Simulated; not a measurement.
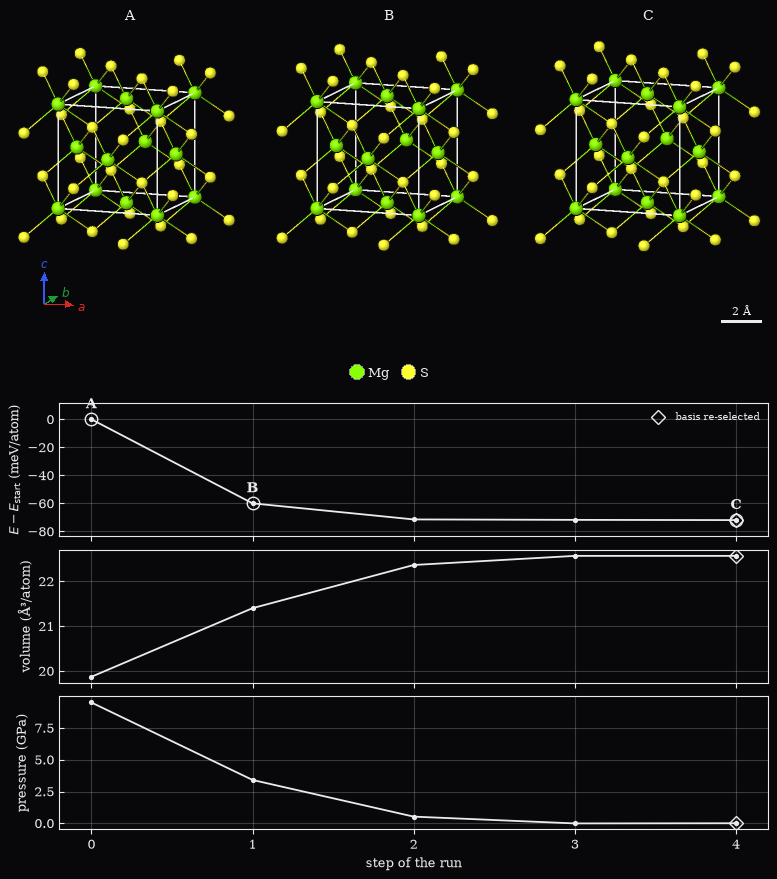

Frames of a relaxation of crystalline MgS (built on the zincblende type), marked on the history of the run. The picture is a ball-and-stick view of the conventional cell (4 times the calculation's cell), seen slightly off an axis. Lengths and directions refer to the drawn axes.

The calculation used DFT, PBEsol, plane waves, PAW. Set-up: plane-wave cutoff 420 eV; k-point mesh 6 × 6 × 6; occupations fermi dirac; smearing width 0.03 eV; no spin polarisation; cell and atoms relaxed; force threshold 0.01 eV/Å; at most 120 steps.

What happens along the run?

Answer. Over 3 accepted moves (4 points after the start) the energy falls by 71.9 meV per atom. All forces vanish by symmetry, so only the cell relaxes. Pressure: 9.50 GPa at the start and 0.00 GPa at the end. At 1 point the geometry stayed and the basis and grid were re-selected for the new cell (energy shift of 0.2 meV per atom at most each time). No atom moves by more than 0.005 Å relative to the cell. The drawn cell changes as follows: a = b = c 5.417 → 5.652 Å (+4.3 %); the volume changes by +13.6 %. Some distances before and after: Mg–S 2.346 → 2.447 Å. The space group stays F-43m (No. 216). Energy changes below include the shifts from bases selected anew. From step 0 to 1: volume +7.7 %, energy −59.9 meV per atom. From step 1 to 4: volume +5.4 %, energy −12.0 meV per atom.

A run of the PBEsol relaxation behind this (2 atoms in its input) took 4.4 s on 2 threads of Arm Neoverse N1, with a peak memory of 0.31 GiB. Command: `dft run input.yaml --threads 2 --pin off --max-ram 2211MiB --backend cpu --events-out ev --progress --plain --runs-dir out`. The host was shared, and the program was a development build.
